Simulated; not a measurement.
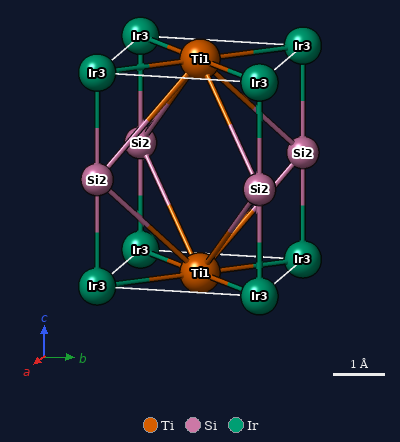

Figure 1. The input geometry of run A (ball-and-stick view of the cell of the calculation, seen slightly off an axis; atoms are numbered from 1 in the order of the input). An atom can appear more than once, as a periodic image.

**What a change does: single-point calculation on TiIrSi**

System: TiIrSi (P4/mmm, 3 atoms in the cell).
Method of run A: DFT PBE, scalar-relativistic, plane waves, PAW, no spin polarisation.

The structure was made by a generator, so it may or may not be a known phase. Text and figures count atoms from 1; the logs count them from 0 in places.

## The input, run A
```yaml
crystal:
  lattice:
    - [3.34518685, 0.0, 0.0]
    - [0.0, 3.34518685, 0.0]
    - [0.0, 0.0, 4.36793818]
  atoms:
    - { symbol: Ti, position: [0.5, 0.5, 0.0] }
    - { symbol: Si, position: [0.0, 0.0, 0.5] }
    - { symbol: Ir, position: [0.0, 0.0, 0.0] }
basis:
  ecutwfc: 420
kpoints:
  mp_grid: { grid: [6, 6, 4] }
hamiltonian:
  xc: pbe
scf:
  occupations: { method: gaussian, width: 0.1 }
  lower_state_search: "off"
output:
  forces: true
  stress: true
  eigenvalues: true
```

Launched with:
```bash
dft run input.yaml --threads 1 --pin off --max-ram 2560MiB --backend cpu --events-out ev --progress --plain --runs-dir out
```

Hardware: 1 thread of Arm Neoverse V2, 24 GiB of memory available, shared host.

## Output, shortened to warnings, some set-up lines, iterations and results (run A)
```
Basis set: ecut = 420 eV, 959 PW (Γ), exchange–correlation on 48×48×60 points (8 copies of the dense FFT grid, shifted against one another)
Symmetry: 16 space group operations
k-points: 30 of 144
Initial density: superposition of atomic densities (neutral atoms: chi_scale 0, normalization atom), corrected by the library's trained network
[...]
SCF iter   1: F=—  HF=-15069.822195 eV  |F-HF|=—  |Δ(HF+E_count)|=         —  Δρ=1.08e-2  dr2=4.30e-2  ethr=1.77e-3  ⟨swp⟩=5.0  Hψ=2640  notcnv=0
SCF iter   2: F=—  HF=-15069.813555 eV  |F-HF|=—  |Δ(HF+E_count)|=   8.64e-3  Δρ=5.77e-3  dr2=1.26e-2  ethr=1.30e-4  ⟨swp⟩=1.0  Hψ=871  notcnv=0  defer=1
SCF iter   3: F=—  HF=-15069.810996 eV  |F-HF|=—  |Δ(HF+E_count)|=   2.56e-3  Δρ=8.05e-4  dr2=2.40e-4  ethr=3.82e-5  ⟨swp⟩=2.2  Hψ=844  notcnv=0  defer=1
SCF iter   4: F=—  HF=-15069.811018 eV  |F-HF|=—  |Δ(HF+E_count)|=   2.18e-5  Δρ=1.53e-4  dr2=1.34e-5  ethr=7.27e-7  ⟨swp⟩=2.2  Hψ=881  notcnv=0  defer=1
SCF iter   5: F=—  HF=-15069.811032 eV  |F-HF|=—  |Δ(HF+E_count)|=   1.43e-5  Δρ=4.36e-5  dr2=1.46e-6  ethr=4.07e-8  ⟨swp⟩=2.2  Hψ=889  notcnv=0  defer=4
SCF iter   6: F=—  HF=-15069.811032 eV  |F-HF|=—  |Δ(HF+E_count)|=   2.96e-8  Δρ=1.39e-5  dr2=1.96e-7  ethr=4.42e-9  ⟨swp⟩=2.4  Hψ=881  notcnv=0  defer=4
SCF iter   7: F=-15069.811032 eV  HF=-15069.811032 eV  |F-HF|=1.40e-9  |Δ(HF+E_count)|=   2.06e-8  Δρ=3.77e-6  dr2=5.40e-9  ethr=3.03e-10  ⟨swp⟩=5.7  Hψ=2239  notcnv=0
SCF 1 converged in 7 iterations: F = -15069.811032 eV  dr2 = 5.40e-9
SCF converged after 7 iterations
Free energy (F): -15069.811032 eV
Harris-Foulkes:  -15069.811032 eV  (|F-HF|=1.40e-9)
Internal energy: -15069.796522 eV  (E = F + TS)
E sigma→0 (E₀):  -15069.803777 eV
Entropy (-TS):   -0.014510 eV (-4.837 meV/atom)
Fermi energy:    15.306194 eV
--- Per-component energies (eV) ---
  E_band       = -372.695793
  E_kinetic    = 949.898472
  E_local      = -3315.673350  (includes V_loc(G=0)·N_el)
  E_nonlocal   = 110.406511
  E_hartree    = 1383.267985
  E_xc         = -425.264108
  E_vxc        = -474.953627  (∫ρ·V_xc dr)
  E_paw        = -10786.226538  (= ΣΔE_a)
  E_vpaw       = -408.908530  (= ΣTr[D̂ρ^β])
  E_aug_tail   = 0.000178  (compensation charges beyond the density's cutoff)
  E_ewald      = -2986.205672
  E_smearing   = -0.014510  (= −TS)
  E_closure    = -0.000000  (closes the sum)
  Σ components = -15069.811032   (vs F -15069.811032, Δ=0.00e0)
--- Forces (eV/Å), atoms counted from 1 ---
  atom   1  Ti    -0.00000000    -0.00000000    -0.00000000
  atom   2  Si    -0.00000000     0.00000000     0.00000000
  atom   3  Ir    -0.00000000     0.00000000     0.00000000
  max |Σ_I F_I| component: 2.73e-29 eV/Å
--- Stress (GPa, compression-positive) ---
       36.513326      -0.000000       0.000000
       -0.000000      36.513326       0.000000
        0.000000       0.000000      35.548695
  P = ⅓ Tr σ = 36.1918 GPa (361.918 kbar)
```

For run B the input was changed thus:
```diff
-    - [3.34518685, 0.0, 0.0]
-    - [0.0, 3.34518685, 0.0]
-    - [0.0, 0.0, 4.36793818]
+    - [3.598460782, 0.0, 0.0]
+    - [0.0, 3.598460782, 0.0]
+    - [0.0, 0.0, 4.5676868694]
-    - { symbol: Ti, position: [0.5, 0.5, 0.0] }
+    - { symbol: Ti, position: [0.5, 0.5, 0.0], spin: 1.0 }
-    - { symbol: Ir, position: [0.0, 0.0, 0.0] }
+    - { symbol: Ir, position: [0.0, 0.0, 0.0], spin: 1.0 }
+  populations: true
+magnetization:
+  spin_polarized: true
```

What does this change do to the results?

With the same functional and potentials, run B lies 332.2 meV per atom lower. The pressure goes from 36.19 to 0.31 GPa. The volume per atom goes from 16.29 to 19.72 Å³. With spin allowed, the absolute moment of the cell comes to 0.42 μB. The SCF takes 18 iterations against 7. The plane waves at Γ go from 959 to 1175. The two runs start from different initial densities, which also moves the count.

## Output, shortened to warnings, some set-up lines, iterations and results (run B)
```
Basis set: ecut = 420 eV, 1175 PW (Γ), exchange–correlation on 50×50×64 points (8 copies of the dense FFT grid, shifted against one another)
Symmetry: 16 space group operations
k-points: 30 of 144
Initial density: superposition of atomic densities (chi_scale 0.1, normalization cell)
[...]
SCF iter   1: F=—  HF=-15071.919439 eV  |F-HF|=—  |Δ(HF+E_count)|=         —  Δρ=5.37e-2 (↑5.37e-2 ↓4.96e-2)  dr2=6.50e0  dr2_m=7.30e-1  M=0.556 μB ∫|m|=0.581 μB  β_m=0.30  …
SCF iter   2: F=—  HF=-15071.188047 eV  |F-HF|=—  |Δ(HF+E_count)|=   7.31e-1  Δρ=3.28e-2 (↑3.28e-2 ↓3.28e-2)  dr2=1.94e0  dr2_m=3.60e-1  M=0.522 μB ∫|m|=0.557 μB  β_m=0.30  …
SCF iter   3: F=—  HF=-15070.943618 eV  |F-HF|=—  |Δ(HF+E_count)|=   2.44e-1  Δρ=2.35e-2 (↑2.35e-2 ↓2.28e-2)  dr2=7.45e-1  dr2_m=1.92e-1  M=0.490 μB ∫|m|=0.524 μB  β_m=0.30  …
SCF iter   4: F=—  HF=-15070.784993 eV  |F-HF|=—  |Δ(HF+E_count)|=   1.59e-1  Δρ=1.63e-2 (↑1.63e-2 ↓1.33e-2)  dr2=8.11e-2  dr2_m=1.04e-1  M=0.454 μB ∫|m|=0.498 μB  β_m=0.30  …
SCF iter   5: F=—  HF=-15070.791420 eV  |F-HF|=—  |Δ(HF+E_count)|=   6.43e-3  Δρ=1.12e-2 (↑1.12e-2 ↓1.03e-2)  dr2=2.89e-2  dr2_m=5.73e-2  M=0.423 μB ∫|m|=0.472 μB  β_m=0.30  …
[... 9 lines ...]
SCF iter  15: F=-15070.807752 eV  HF=-15070.807752 eV  |F-HF|=6.58e-9  |Δ(HF+E_count)|=   9.30e-8  Δρ=5.37e-6 (↑4.70e-6 ↓5.37e-6)  dr2=9.58e-9  dr2_m=1.13e-8  M=0.366 μB …
SCF iter  16: F=-15070.807752 eV  HF=-15070.807752 eV  |F-HF|=3.86e-9  |Δ(HF+E_count)|=   3.01e-8  Δρ=3.02e-6 (↑3.02e-6 ↓1.93e-6)  dr2=9.64e-9  dr2_m=2.43e-9  M=0.366 μB …
SCF iter  17: F=-15070.807752 eV  HF=-15070.807752 eV  |F-HF|=3.47e-10  |Δ(HF+E_count)|=   5.66e-9  Δρ=1.64e-6 (↑1.64e-6 ↓8.96e-7)  dr2=1.33e-9  dr2_m=7.46e-10  M=0.366 μB …
SCF iter  18: F=-15070.807752 eV  HF=-15070.807752 eV  |F-HF|=2.69e-10  |Δ(HF+E_count)|=   1.49e-9  Δρ=4.82e-7 (↑1.87e-7 ↓4.82e-7)  dr2=3.40e-10  dr2_m=2.45e-11  M=0.366 μB …
SCF 1 converged in 18 iterations: F = -15070.807752 eV  dr2 = 3.40e-10
SCF converged after 18 iterations
Magnetization: 0.3660 μB (16.6830 up, 16.3170 down)
Absolute magnetization: 0.4247 μB (∫|ρ↑−ρ↓|, with the PAW one-centre terms)
Spin contamination: 0.0088 ħ² per cell (⟨S²⟩ above its minimum at these occupations)
Per-site moments (μB) at R_I (Å): [(0.28248557646004624, 1.0496046085742443), (-0.005817058827094537, 0.9420854168137501), (-0.015649743676982412, 0.9420854168137501)]
Free energy (F): -15070.807752 eV
Harris-Foulkes:  -15070.807752 eV  (|F-HF|=2.69e-10)
Internal energy: -15070.798949 eV  (E = F + TS)
E sigma→0 (E₀):  -15070.803351 eV
Entropy (-TS):   -0.008803 eV (-2.934 meV/atom)
Fermi energy:    12.003783 eV
--- Per-component energies (eV) ---
  E_band       = -468.941002
  E_kinetic    = 933.111735
  E_local      = -3520.283876  (includes V_loc(G=0)·N_el)
  E_nonlocal   = 107.662024
  E_hartree    = 1441.686568
  E_xc         = -419.623032
  E_vxc        = -467.349210  (∫ρ·V_xc dr)
  E_paw        = -10783.737130  (= ΣΔE_a)
  E_vpaw       = -405.454765  (= ΣTr[D̂ρ^β])
  E_aug_tail   = 0.000212  (compensation charges beyond the density's cutoff)
  E_ewald      = -2829.615450
  E_smearing   = -0.008803  (= −TS)
  E_closure    = -0.000000  (closes the sum)
  Σ components = -15070.807752   (vs F -15070.807752, Δ=0.00e0)
--- Forces (eV/Å), atoms counted from 1 ---
  atom   1  Ti     0.00000000    -0.00000000     0.00000000
  atom   2  Si    -0.00000000    -0.00000000     0.00000000
  atom   3  Ir    -0.00000000    -0.00000000     0.00000000
  max |Σ_I F_I| component: 2.40e-29 eV/Å
--- Stress (GPa, compression-positive) ---
        0.363964       0.000000       0.000000
        0.000000       0.363964       0.000000
        0.000000       0.000000       0.196553
  P = ⅓ Tr σ = 0.3082 GPa (3.082 kbar)
--- Löwdin populations: 3 sites ---
  site symbol       q [e]    m [muB]
     0     Ti     11.5136     0.3922
     1     Si      4.3049    -0.0176
     2     Ir     16.9019    -0.0250
  spilling = 0.008472 (of n_electrons = 33.000000)
```

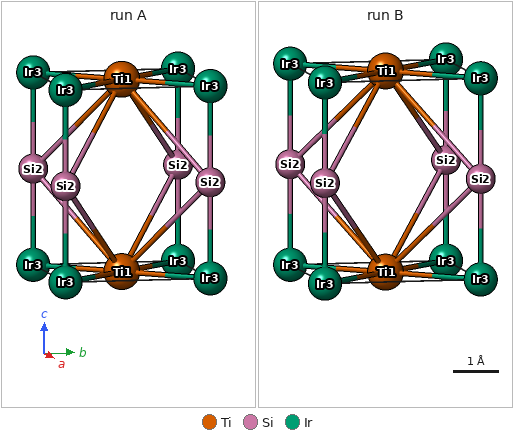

Figure 2. The two input geometries at one scale (ball-and-stick view of the cell of the calculation, seen slightly off an axis). The atoms keep their places relative to the cell (all moves are under 0.005 Å). Cell: a = b 3.345 → 3.598 Å (+7.6 %), c 4.368 → 4.568 Å (+4.6 %). Volume +21.0 %. Among the contacts that change: Ti1–Si2 3.219 → 3.419 Å, Ti1–Ir3 2.365 → 2.544 Å, Si2–Ir3 2.184 → 2.284 Å.

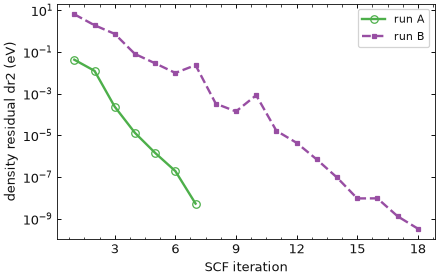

Figure 3. Convergence of the two runs: density residual dr2 against the SCF iteration. Run A takes 7 iterations in all, and run B takes 18.

## The two runs side by side

```tsv
quantity	run A	run B
outcome	converged	converged
free energy per atom (eV)	−5023.2703	−5023.6026
energy per atom, smearing taken to zero (eV)	−5023.2679	−5023.6011
gap on the mesh (eV)	0.00	0.00
pressure (GPa)	36.19	0.31
volume per atom (Å³)	16.29	19.72
largest force (eV/Å)	0.000	0.000
SCF iterations	7	18
irreducible k-points	30	30
plane waves at Γ	959	1175
net moment of the cell (μB)	–	0.37
absolute moment of the cell (μB)	–	0.42
wall time (shared host)	1.6 s	8.2 s
```

For both runs: Spin–orbit coupling is left out, which matters for Ir. For run A: The cell is under a pressure of 36 GPa at this level, so it is not at its volume of zero pressure.
